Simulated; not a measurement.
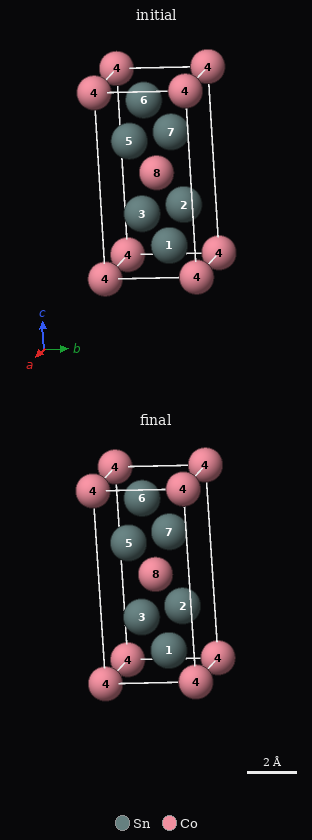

The structure of a crystal of CoSn3 (built on the BiF3 (D0_3) type) before (top) and after (bottom) a relaxation, at one scale.

A spheres-only model of the reduced cell, seen slightly off an axis. Lengths and directions refer to the drawn axes.

Case: antiferromagnetic, doubled cell, propagation vector (0, 0, 1/2).

Method: DFT PBE, scalar-relativistic, plane waves, PAW. (plane-wave cutoff 420 eV; k-point mesh 10 × 10 × 5; occupations gaussian; smearing width 0.1 eV; collinear spin; cell and atoms relaxed; force threshold 0.01 eV/Å; at most 60 steps)

### What changed between the two?

The run was cut off at its time limit before it had confirmed the relaxation, so the last structure need not be the relaxed one. The largest moves relative to the cell, 0.041 Å, are those of Sn1, Sn2, Sn5 and Sn6. Sn2 goes along [−1 −1 3]. Co stays in place. Cell: a = b 5.019 → 4.968 Å (−1.0 %), c 8.694 → 8.945 Å (+2.9 %), α 73.2° → 73.9°, β 73.2° → 73.9°. Volume +1.3 %. Among the contacts that change: Co4–Sn5 3.074 → 3.218 Å, Sn1–Sn7 3.074 → 3.136 Å, Co4–Sn6 3.074 → 3.043 Å. The space group (tolerance 0.01 Å) goes from Fm-3m (No. 225) to R-3m (No. 166). After 3 geometry steps the energy has fallen by 2.7 meV per atom. The largest force component goes from 0.0025 to 0.087 eV/Å. The pressure goes from 0.15 to −0.43 GPa. The run took 15 min on 1 thread of AMD EPYC (Zen 3), on a shared host, peak memory 1.1 GiB.
